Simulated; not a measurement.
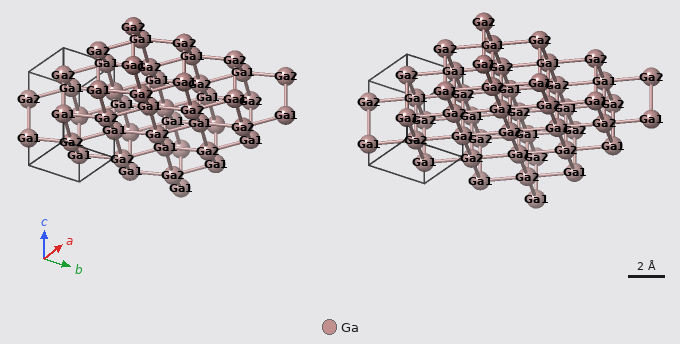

Two geometries of solid Ga (a generated structure, set up in I4/mmm) (coarse preliminary run), drawn at one scale. One is the start of a relaxation, the other its converged end. The picture is a ball-and-stick view of the conventional cell (2 times the calculation's cell), repeated 3 × 3 × 1 with one cell outlined, seen from a free direction. Lengths and directions refer to the drawn axes.

All numbers below come from DFT PBE, scalar-relativistic, plane waves, PAW. Settings: plane-wave cutoff 420 eV; k-point mesh 8 × 8 × 8; occupations gaussian; smearing width 0.1 eV; no spin polarisation; cell and atoms relaxed; force threshold 0.04 eV/Å; at most 70 steps.

**Which of the two is the end point?**

The right one is the relaxed one. The largest moves relative to the cell, 0.23 Å, are those of Ga1 and Ga2. Ga1 goes along −c. The volume changes by +9.5 %, with a = b 3.487 → 3.836 Å (+10.0 %), c 6.007 → 5.433 Å (−9.6 %). Among the contacts that change: Ga1–Ga2 3.507 → 2.716 Å, Ga1–Ga2 (another image) 2.500 → 2.717 Å, Ga1–Ga2 (another image) 2.516 → 2.712 Å. New bonds form: Ga1–Ga2 (3.51 → 2.72 Å). Among the angles between lasting bonds that change: Ga2–Ga1–Ga2 156.9° → 180.0°, Ga2–Ga1–Ga2 101.5° → 90.0°, Ga2–Ga1–Ga2 87.7° → 90.0°. The space group (tolerance 0.01 Å) goes from I4/mmm (No. 139) to Pm-3m (No. 221). Over 6 accepted moves (8 points after the start) the energy falls by 182 meV per atom. The largest force component goes from 0.1 to 0.00013 eV/Å. Pressure: 11.15 GPa at the start and 0.16 GPa at the end. The line search rejected the trial step at point 4 of the run, counted from 0. At 1 point the geometry stayed and the basis and grid were re-selected for the new cell (energy shift of 1.6 meV per atom at most each time).

Time and hardware: the PBE cell relaxation behind this (2 atoms in its input) needed 25 s of wall time on one thread of Arm Neoverse V1, with a peak memory of 0.33 GiB. Command: `dft run input.yaml --threads 1 --pin off --max-ram 2560MiB --backend cpu --events-out ev --progress --plain --runs-dir out`. The host was shared, and the program was a development build.
